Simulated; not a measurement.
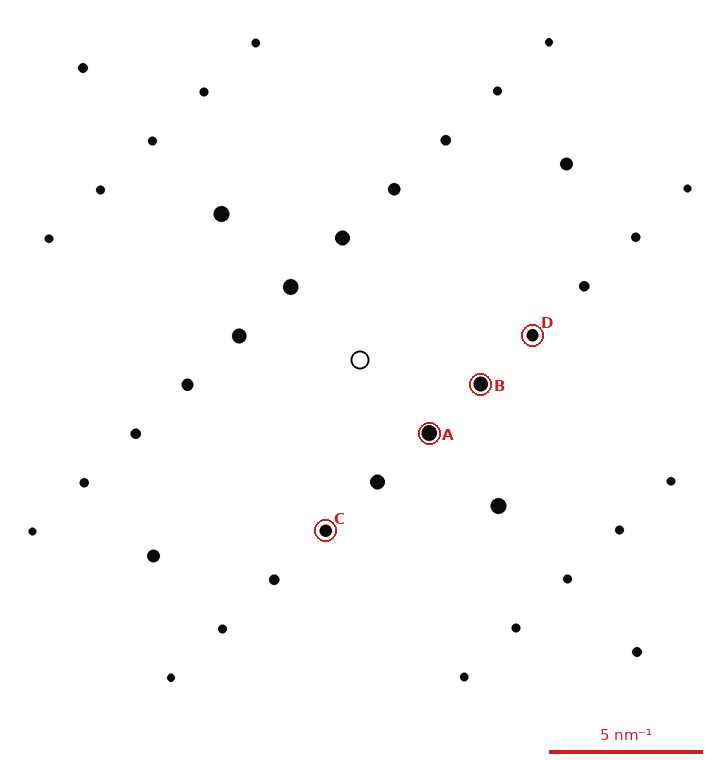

Kinematic zone-axis pattern, calculated for 300 keV electrons with B = 0.3 Å². The zone axis points towards the electron source and the pattern is seen from the source side.

Te, space group Pm-3n (No. 223), a = 6.044 Å. Structure: the geometry relaxed with the program, DFT, PBEsol, plane waves (420 eV) with PAW, scalar-relativistic; the starting structure was generated, so it need not be a known form of this composition.

Spot A is indexed 0 0 -2 and spot B -1 1 -2.

Give hkl for C, D.

Answer. C = 3A − 2B = 2 -2 -2 (d = 1.745 Å). D = −A + 2B = -2 2 -2 (d = 1.745 Å).

Give [uvw].

Answer. The cross product of A and B is parallel to [110]; every spot obeys hu + kv + lw = 0.

What are the spacings of A and B and the angle between them?

Answer. d(A) = 3.022 Å, d(B) = 2.468 Å, and the angle is 35.3°.

The PBEsol relaxation behind this (8 atoms in its input) took 12 s of wall time on 4 threads of Arm Neoverse V1, with a peak memory of 0.72 GiB. The host was shared, and the program was a development build.
